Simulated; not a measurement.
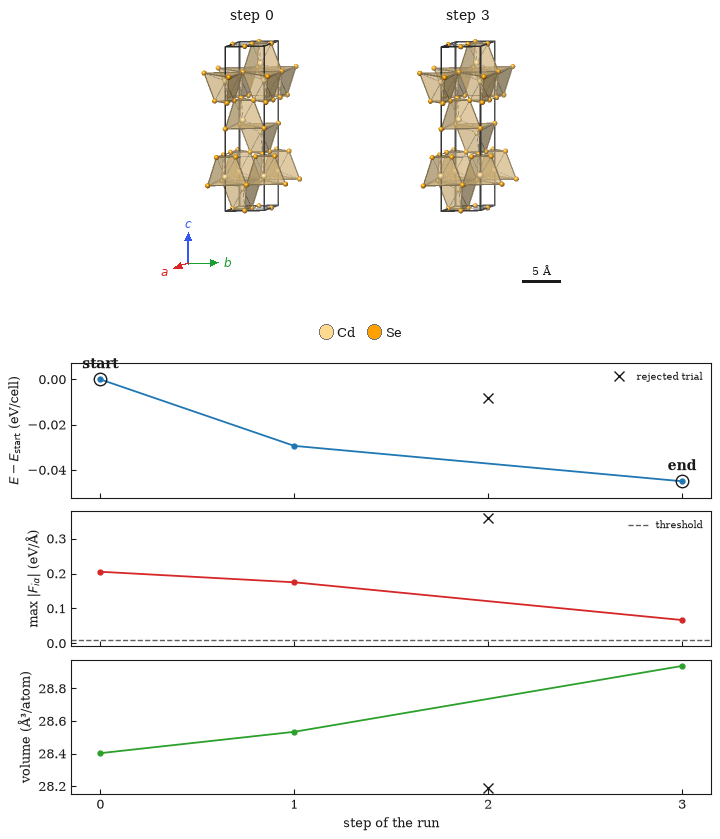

First and last geometry of a relaxation of crystalline CdSe2 (a generated structure, set up in R-3m), with the history of the run. Style: polyhedral. Shown: the conventional cell (3 times the calculation's cell), slightly off an axis. Lengths and directions refer to the drawn axes.

Method: DFT PBE, scalar-relativistic, plane waves, PAW. (plane-wave cutoff 420 eV; k-point mesh 12 × 12 × 12; occupations gaussian; smearing width 0.1 eV; no spin polarisation; cell and atoms relaxed; force threshold 0.01 eV/Å; at most 80 steps)

**What do the curves and the structures tell?**

The run was cut off at its time limit before the relaxation converged, so the last structure is only a point on the way. Over 2 accepted moves (3 points after the start) the energy falls by 45.0 meV per cell of the calculation. The largest force component goes from 0.21 to 0.067 eV/Å. The pressure goes from 0.33 to −0.15 GPa. The line search rejected the trial step at point 2 of the run, counted from 0. The largest moves relative to the cell, 0.12 Å, are those of Cd atoms. Se stays in place. Cell: a = b 5.193 → 5.246 Å (+1.0 %), c 21.889 → 21.859 Å (−0.1 %). Volume +1.9 %. Among the contacts that change: Cd–Se 3.124 → 3.027 Å, Cd–Se 3.133 → 3.196 Å, Se–Se 2.597 → 2.623 Å. The space group stays R-3m (No. 166). Cost: 17 min on 1 thread of Intel(R) Xeon(R) Processor @ 2.50GHz (Skylake/Cascade Lake) (shared host), peak memory 1.4 GiB.

```tsv
step	E − E(0), meV/atom	largest force component, eV/Å	pressure, GPa	volume, Å³/atom	note
0	0.00	0.2051	0.33	28.403	
1	-4.89	0.1749	-0.02	28.534	
2	-1.37	0.3604	1.30	28.188	rejected
3	-7.49	0.0667	-0.15	28.938
```
